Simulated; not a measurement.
# Ta5N: what the fields show

The calculation's input:

```
crystal:
  lattice:
    - [-1.6254240814, 1.6254240814, 9.0939595823]
    - [1.6254240814, -1.6254240814, 9.0939595823]
    - [1.6254240814, 1.6254240814, -9.0939595823]
  atoms:
    - { symbol: Ta, position: [0.6131857301, 0.6131857301, 0.0] }
    - { symbol: Ta, position: [0.3868142699, 0.3868142699, 0.0] }
    - { symbol: Ta, position: [0.0, 0.0, 0.0] }
    - { symbol: Ta, position: [0.2040264177, 0.2040264177, 0.0] }
    - { symbol: Ta, position: [0.7959735823, 0.7959735823, 0.0] }
    - { symbol: "N", position: [0.5, 0.5, 0.0] }
basis:
  ecutwfc: 500
kpoints:
  mp_grid: { grid: [14, 14, 14] }
  band_path:
    path:
      - [[0.0, 0.0, 0.0], [0.0, 0.0, 0.5], [0.25, 0.25, 0.25], [0.0, 0.5, 0.0], [0.0, 0.0, 0.0], [0.5, 0.5, -0.5], [0.2579867, 0.7420133, -0.2579867]]
      - [[-0.2579867, 0.2579867, 0.2579867], [0.0, 0.0, 0.0]]
      - [[0.0, 0.0, 0.5], [-0.0159734, 0.0159734, 0.5]]
      - [[0.5, 0.5, -0.0159734], [0.5, 0.5, -0.5]]
    npoints: 14
hamiltonian:
  xc: r2scan
scf:
  occupations: { method: gaussian, width: 0.1 }
  n_extra_bands: 15
output:
  forces: true
  stress: true
  eigenvalues: true
  populations: true
  dos: { projected: true, de: 0.02, nscf_kmesh: { grid: [17, 17, 17] } }
  bader: true
  write_density: true
  write_potential: true
  elf: true
  volumetric_format: npy
```

Launched as:

```sh
dft run input.yaml --threads 1 --pin off --max-ram 2560MiB --backend cpu --events-out ev --progress --plain --runs-dir out
```

Below, planes, directions and counts refer to the conventional cell (a = 3.25 Å, b = 3.25 Å, c = 18.19 Å, α = 90.00°, β = 90.00°, γ = 90.00°).

Space group I4/mmm; a generated structure, not necessarily the stable one; computed pressure about −3 GPa in this cell.

Method: DFT r2SCAN, scalar-relativistic, plane waves, PAW.

Core electrons are frozen (PAW), and the valence fields are smoothed inside the atomic spheres.

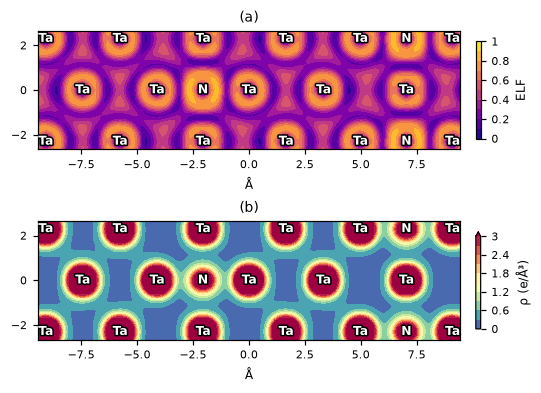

Figure 1. (a) ELF; (b) valence charge density (pseudo) on the (110) plane of the conventional cell.

### Interpret the plot.

The plane passes through Ta and N nuclei. Ta–N (2.06 Å): ρ is about 0.77 e/Å³ halfway; the ELF peaks at about 0.85 in the valence shell of N, 0.6 Å from its nucleus, and drops to about 0.20 between the two atoms (no localised pair shows between them). Ta–Ta (2.83 Å): ρ at the midpoint is about 0.32 e/Å³; the ELF is about 0.30 at the midpoint. Ta–N (2.30 Å): ρ is about 0.41 e/Å³ halfway; the ELF peaks at about 0.80 in the valence shell of N, 0.6 Å from its nucleus, and is about 0.10 at the midpoint; no localised pair shows between them. Ta–Ta (3.09 Å): ρ is about 0.24 e/Å³ halfway; the ELF is about 0.30 at the midpoint: no shared electron pair shows on this line. Between the atoms the lowest density in this plane is 0.18 e/Å³. The features right at Ta lie inside the PAW spheres, where the map follows smoothed inner orbitals and isn't to be read closely.

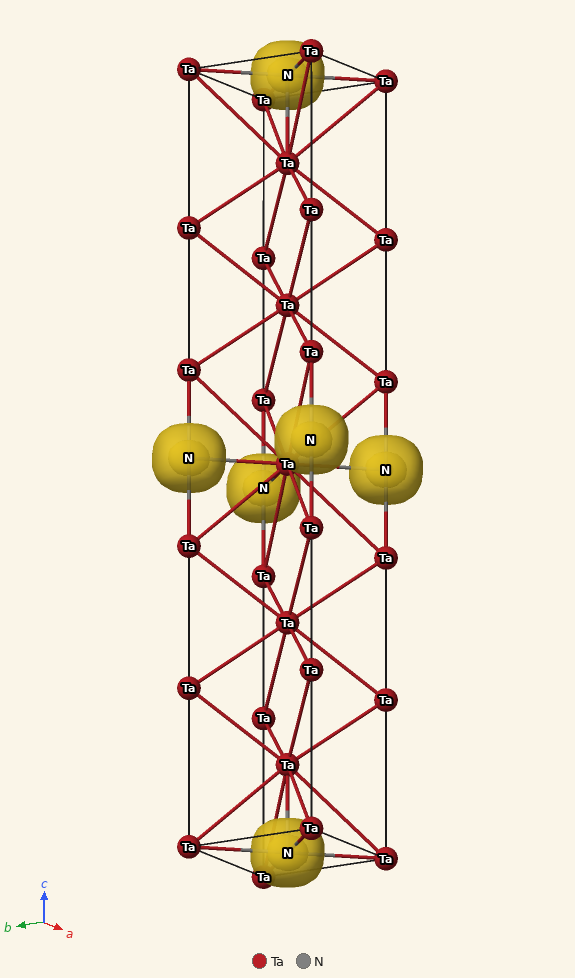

Figure 2. Isosurface of the electron localisation function at 0.7 (yellow), seen at an oblique angle. Only the valence region is drawn (cores and ρ < 0.01 e/Å³ removed). Sticks mark near contacts.

### Identify the bonds, lone pairs and shells in this picture.

At this value the surface marks out two regions wrapped around N (the valence shell of each), counted in one cell of 12 atoms. Any copies at cell faces, edges or corners count once.

### What Bader charges does the calculation give?

Electrons move from Ta towards N. Bader charges: Ta +0.02 to +1.08 and N −1.90 e.

### Does the calculation make it a metal, or give it a gap?

It has no gap at the Fermi level in this calculation; for some compounds with open d or f shells that is a failure of the functional, or of the magnetic order tried, and not a property.

Timing: the r2SCAN single point behind this (6 atoms in its input) took 5 min of wall time on one thread of Intel Xeon Platinum 8488C (Sapphire Rapids), with a peak memory of 1.9 GiB. The host was shared, and the program was a development build.
